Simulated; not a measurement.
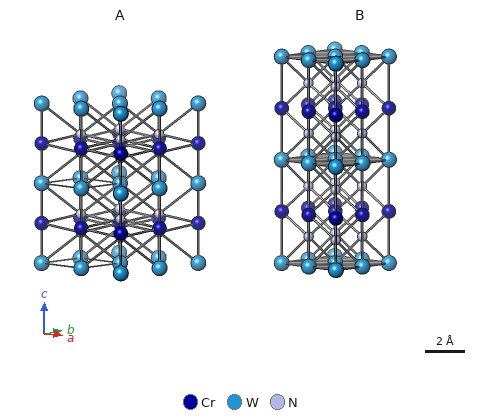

Two geometries of a crystal of CrWN2 (a generated structure, set up in P-3m1) (coarse preliminary run), drawn at one scale. One is the start of a relaxation, the other its converged end. Style: ball-and-stick. Shown: the cell of the calculation, repeated 2 × 2 × 2 with one cell outlined, from a free direction.

These are results of DFT PBE, scalar-relativistic, plane waves, PAW, not measurements. Set-up: plane-wave cutoff 420 eV; k-point mesh 6 × 6 × 4; occupations gaussian; smearing width 0.1 eV; collinear spin; cell and atoms relaxed; force threshold 0.04 eV/Å; at most 70 steps.

### Which one is relaxed?

Structure B is the relaxed one. After 12 accepted moves (14 points after the start) the energy has fallen by 12.225 eV per cell of the calculation. The largest force component goes from 2 to 0.0064 eV/Å. The pressure goes from −22.29 to −0.08 GPa. The SCF was repeated twice at an unchanged geometry on a basis and grid sized afresh for the cell, which shifted the energy by 0.170 eV per cell of the calculation at most. The largest moves relative to the cell, 0.75 Å, are those of N atoms. Cr and W stay in place. The drawn cell changes as follows: a = b 4.104 → 2.810 Å (−31.5 %), c 4.195 → 5.428 Å (+29.4 %); the volume changes by −39.3 %. Some distances before and after: W–W 4.104 → 2.810 Å, N–W 2.915 → 2.178 Å, Cr–W 2.098 → 2.714 Å, Cr–N 2.403 → 2.055 Å. Bond angles that change, for instance: Cr–N–Cr 117.3° → 86.3°, Cr–N–W 119.8° → 134.7°, W–N–W 89.5° → 80.4°. The space group stays P-3m1 (No. 164). The program noted that the starting moments weren't kept. The run took 2.4 min on 1 thread of Intel(R) Xeon(R) Processor @ 2.50GHz (Skylake/Cascade Lake), on a shared host, peak memory 0.42 GiB.

Limits of the set-up: the k-point mesh may be coarse for a cell with partly filled bands.
